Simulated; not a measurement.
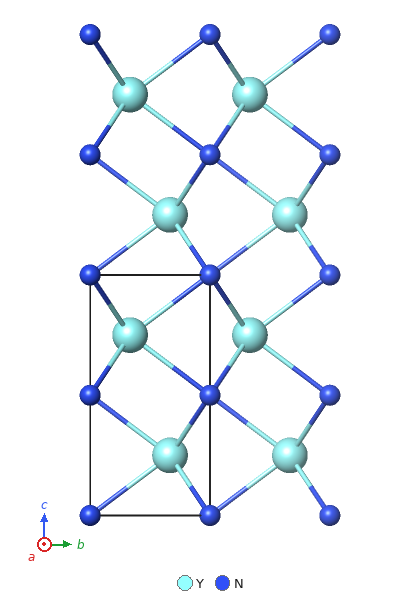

Projection along an edge of the hexagonal mesh, stacking direction c upwards. Every atom sits on one of the three columns of the mesh; call them A, B, C in the order in which they first turn up. The sequence starts with the first layer at or above the cell's origin.

YN: the end point of a relaxation with DFT PBEsol, scalar-relativistic, plane waves, PAW; the starting structure was generated, so it need not be a known form of this composition.

Read off the stacking sequence over one period.

Answer. N(A) – Y(B) – N(A) – Y(C) (four layers in 5.83 Å).

How are the N layers alone stacked?

Answer. N layers alone: AA, a sequence in which some neighbouring layers lie directly above each other.

Which positions between or in the N layers do the other atoms fill?

Answer. Y: two trigonal-prismatic sites (per hexagonal cell).

Timing: the PBEsol cell relaxation behind this (4 atoms in its input) took 9.7 s on 4 threads (processor not recorded). The program was a development build.
